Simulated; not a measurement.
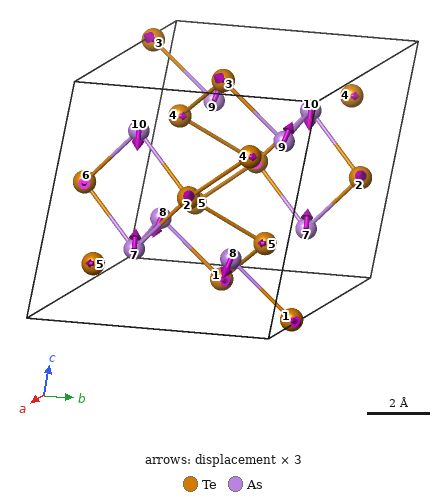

A relaxation of crystalline Te3As2 (built on the Eu3Ga2-15 type type). The starting structure is drawn; purple arrows show the displacements (the part carried along by the change of the cell is left out), 3 times their true length.

Style: ball-and-stick. Shown: the conventional cell (2 times the calculation's cell), slightly off an axis. Lengths and directions refer to the drawn axes.

Theory: DFT, r2SCAN+rVV10, plane waves, PAW.

Input
```yaml
crystal:
  lattice:
    - [4.6618145392, -4.2003420535, -0.4527922694]
    - [4.6618145392, 4.2003420535, -0.4527922694]
    - [-3.7063134713, 0.0, 7.3290257017]
  atoms:
    - { symbol: Te, position: [0.7462211676, 0.7014684729, 1.0074531543] }
    - { symbol: Te, position: [0.2985315271, 0.2537788324, 0.4925468457] }
    - { symbol: Te, position: [0.2537788324, 0.2985315271, -0.0074531543] }
    - { symbol: Te, position: [0.2254586896, 0.7745413104, 0.75] }
    - { symbol: Te, position: [0.7745413104, 0.2254586896, 0.25] }
    - { symbol: Te, position: [0.7014684729, 0.7462211676, 0.5074531543] }
    - { symbol: As, position: [0.3742400858, 0.8538198735, 0.2139820398] }
    - { symbol: As, position: [0.1461801265, 0.6257599142, 0.2860179602] }
    - { symbol: As, position: [0.8538198735, 0.3742400858, 0.7139820398] }
    - { symbol: As, position: [0.6257599142, 0.1461801265, 0.7860179602] }
kpoints:
  mp_grid: { grid: [4, 4, 4] }
hamiltonian:
  xc: r2scan
  dispersion: rvv10
scf:
  occupations: { method: fermi_dirac, width: 0.03 }
relax:
  f_tol: 0.01
  cell: {}
  max_steps: 120
```

Launched with:
```bash
dft run input.yaml --threads 4 --pin off --max-ram 4608MiB --backend cpu --events-out ev --progress --plain --runs-dir out
```

### Atoms of which element are displaced furthest, and by how much?

Arsenic: up to 0.25 Å, against 0.17 Å for tellurium.

### What did the optimiser do to the structure, and how much energy did it gain?

After 10 accepted moves (11 points after the start) the energy has fallen by 0.471 eV per cell of the calculation. The largest force component goes from 0.25 to 0.0046 eV/Å. The pressure goes from 1.47 to 0.02 GPa. The SCF was repeated once at an unchanged geometry on a basis and grid sized afresh for the cell, which shifted the energy by 7.7 meV per cell of the calculation at most. The largest moves relative to the cell, 0.25 Å, are those of As7, As8, As9 and As10. As9 goes roughly along [0 1 3]. By element the largest moves are As 0.25 Å, Te 0.17 Å. Cell: a 9.368 → 10.211 Å (+9.0 %), b 8.401 → 7.981 Å (−5.0 %), c 8.213 → 9.435 Å (+14.9 %), β 122.4° → 126.3°. Volume +13.5 %. Among the contacts that change: Te4–As7 3.375 → 4.058 Å, Te4–As10 3.468 → 3.909 Å, Te1–As7 3.264 → 3.564 Å, Te1–Te4 3.216 → 3.120 Å. Among the angles between lasting bonds that change: Te3–Te4–Te6 94.9° → 107.9°, Te5–Te1–As8 93.1° → 84.2°, Te1–Te4–Te6 167.5° → 160.6°. The space group stays C2/c (No. 15).

The r2SCAN+rVV10 relaxation behind this (10 atoms in its input) took 4.7 min of wall time on 4 threads of Arm Neoverse V1, with a peak memory of 2.4 GiB. The host was shared, so the time is rough. The program was a development build.
